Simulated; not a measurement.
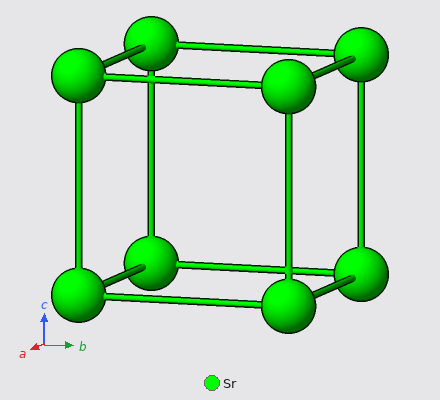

The structure; the drawing may span several cells.

Given this structure, the end point of a relaxation with DFT, PBEsol, plane waves (420 eV) with PAW, scalar-relativistic; the starting structure was generated, so it need not be a known form of this composition, written in its standard cell:

```yaml
crystal:
  lattice:
    - [3.77546, 0.00000, 0.00000]
    - [0.00000, 3.77546, 0.00000]
    - [0.00000, 0.00000, 3.77546]
  atoms:
    - { symbol: Sr, position: [0.00000, 0.00000, 0.00000] }
```

Q: Predict the [111] zone-axis pattern (200 kV, kinematic, B = 0.8 Å²).

A: The spots form a hexagonal net with both shortest vectors at d = 2.67 Å, 60.0° apart. They are -1 1 0 and -1 0 1. The pattern has symmetry 6mm. No reflection of this zone is absent.

Strongest reflections with d > 0.82 Å, one of each family (|F|² from tabulated Gaussian fits of the electron scattering factors, times a small damping for the curvature of the Ewald sphere):

| hkl | d (Å) | I (strongest = 100) |
| --- | --- | --- |
| 1 0 -1 | 2.670 | 100 |
| 2 -1 -1 | 1.541 | 30 |
| 2 0 -2 | 1.335 | 21 |
| 3 -1 -2 | 1.009 | 8 |
| 3 0 -3 | 0.890 | 5 |

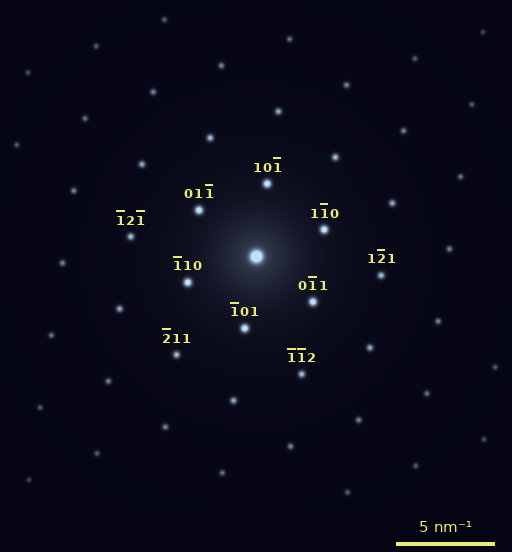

Calculated pattern, seen from the source side with [111] pointing towards the source.

Run time: the PBEsol relaxation behind this took 3.4 s (wall time) on 2 threads of Arm Neoverse V1. The host was shared with other jobs. The program was a development build.
